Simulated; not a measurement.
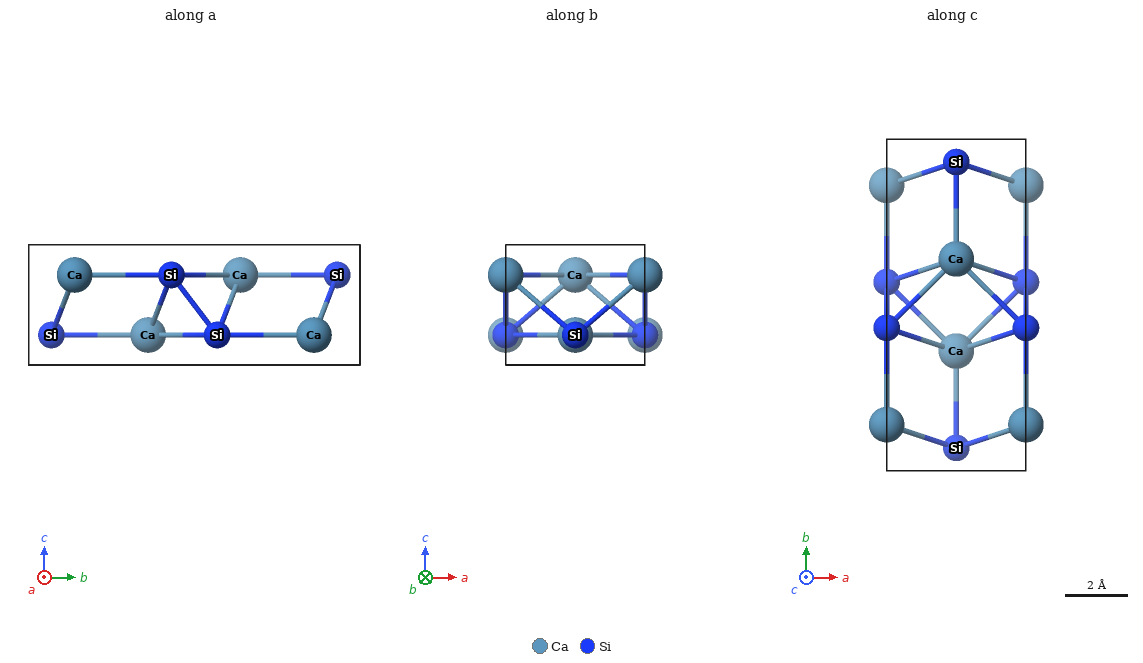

An orthographic ball-and-stick view of the structure, along the a axis, along the b axis and along the c axis. The parallelepiped is the conventional unit cell.

Lattice parameters: a = 4.506 Å, b = 10.726 Å, c = 3.886 Å, α = 90.00°, β = 90.00°, γ = 90.00°. Put a along x and b in the xy plane.

Express the structure as a POSCAR file, with free fractional coordinates to two decimals.

Answer.
```
Ca Si
1.0
     4.506    0.000    0.000
     0.000   10.726    0.000
     0.000    0.000    3.886
Ca Si
4 4
Direct
  0.00 0.14 0.75
  0.50 0.36 0.25
  0.50 0.64 0.75
  0.00 0.86 0.25
  0.00 0.43 0.75
  0.50 0.07 0.25
  0.50 0.93 0.75
  0.00 0.57 0.25
```

The structure comes from a structure type known for this compound. It was relaxed at fixed volume with the program, DFT PBEsol, scalar-relativistic, plane waves, PAW.

Timing: the PBEsol fixed-volume relaxation behind this (4 atoms in its input) took 22 s of wall time on 4 threads (processor not recorded). The program was a development build.
